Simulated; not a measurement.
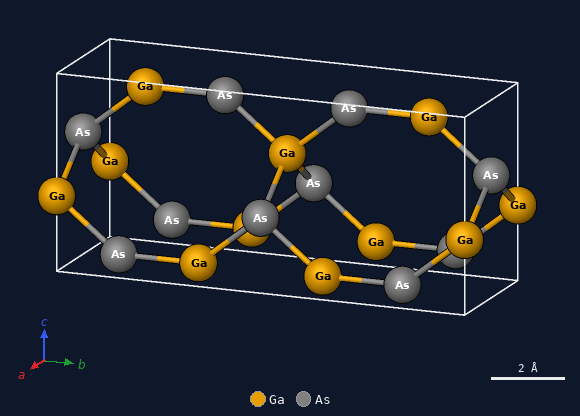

This is the input geometry for a relaxation of crystalline GaAs (a generated structure, set up in Pmmn) (coarse preliminary run). Style: ball-and-stick. Shown: the cell of the calculation, slightly off an axis.

These are results of DFT PBE, scalar-relativistic, plane waves, PAW, not measurements.

Input file:
```yaml
crystal:
  lattice:
    - [3.91868687, 0.0, 0.0]
    - [0.0, 12.21725558, 0.0]
    - [0.0, 0.0, 5.6899564]
  atoms:
    - { symbol: Ga, position: [0.0, 0.65230992, 0.11960499] }
    - { symbol: Ga, position: [0.5, 0.84769008, 0.88039501] }
    - { symbol: Ga, position: [0.0, 0.0, 0.38106251] }
    - { symbol: Ga, position: [0.5, 0.15230992, 0.88039501] }
    - { symbol: Ga, position: [0.0, 0.34769008, 0.11960499] }
    - { symbol: Ga, position: [0.5, 0.5, 0.61893749] }
    - { symbol: As, position: [0.5, 0.65230992, 0.88039501] }
    - { symbol: As, position: [0.0, 0.84769008, 0.11960499] }
    - { symbol: As, position: [0.5, 0.0, 0.61893749] }
    - { symbol: As, position: [0.0, 0.15230992, 0.11960499] }
    - { symbol: As, position: [0.5, 0.34769008, 0.88039501] }
    - { symbol: As, position: [0.0, 0.5, 0.38106251] }
basis:
  ecutwfc: 420
kpoints:
  mp_grid: { grid: [4, 2, 4] }
hamiltonian:
  xc: pbe
scf:
  occupations: { method: gaussian, width: 0.1 }
  lower_state_search: "off"
output:
  forces: true
  stress: true
  eigenvalues: true
relax:
  adjacent_minimum: "off"
  f_tol: 0.04
  max_steps: 70
  cell: { stress_tol: 0.4 }
```

Launched with:
```bash
dft run input.yaml --threads 1 --pin off --max-ram 2560MiB --backend cpu --events-out ev --progress --plain --runs-dir out
```

Question: Predict the outcome.

Answer: The energy falls by 117 meV per atom in 4 accepted moves (5 points after the start). Largest force component: 0.8 eV/Å at the start, 0.035 eV/Å at the end. The pressure goes from 10.55 to 0.02 GPa. At 1 point the geometry stayed and the basis and grid were re-selected for the new cell (energy shift of 1.1 meV per atom at most each time). The largest moves relative to the cell, 0.16 Å, are those of Ga1, Ga2, Ga4 and Ga5. Ga2 goes along [0 1 3]. By element the largest moves are Ga 0.16 Å, As 0.10 Å. Cell: a 3.919 → 4.102 Å (+4.7 %), b 12.217 → 12.456 Å (+2.0 %), c 5.690 → 6.159 Å (+8.2 %). Volume +15.5 %. Near-neighbour distances that change, for instance: Ga1–As8 2.387 → 2.547 Å, Ga1–As7 2.386 → 2.506 Å, Ga3–As10 2.382 → 2.493 Å, Ga3–As9 2.381 → 2.481 Å. Bond angles that change, for instance: As8–Ga1–As12 141.4° → 132.0°, Ga1–As12–Ga5 102.7° → 94.4°, As8–Ga3–As10 102.7° → 97.6°. The space group stays Pmmn (No. 59).

Final geometry:

```xyz
12
Lattice="4.1016 0.0000 0.0000 0.0000 12.4561 0.0000 0.0000 0.0000 6.1592" Properties=species:S:1:pos:R:3 pbc="T T T"
Ga    4.1016    8.0441    0.6038
Ga    2.0508   10.6400    5.5554
Ga    4.1016   12.4561    2.4787
Ga    2.0508    1.8161    5.5554
Ga    4.1016    4.4120    0.6038
Ga    2.0508    6.2281    3.6805
As    2.0508    8.1035    5.3236
As    4.1016   10.5806    0.8355
As    2.0508   12.4561    3.8751
As    4.1016    1.8755    0.8355
As    2.0508    4.3526    5.3236
As    4.1016    6.2281    2.2840
```

After the run, drawn alike:

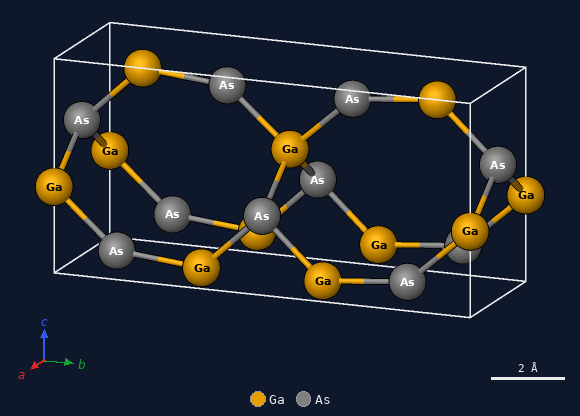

The PBE cell relaxation behind this (12 atoms in its input) needed 4.5 min of wall time on one thread of Arm Neoverse V1, with a peak memory of 0.8 GiB. The host was shared, so the time is rough. The program was a development build.
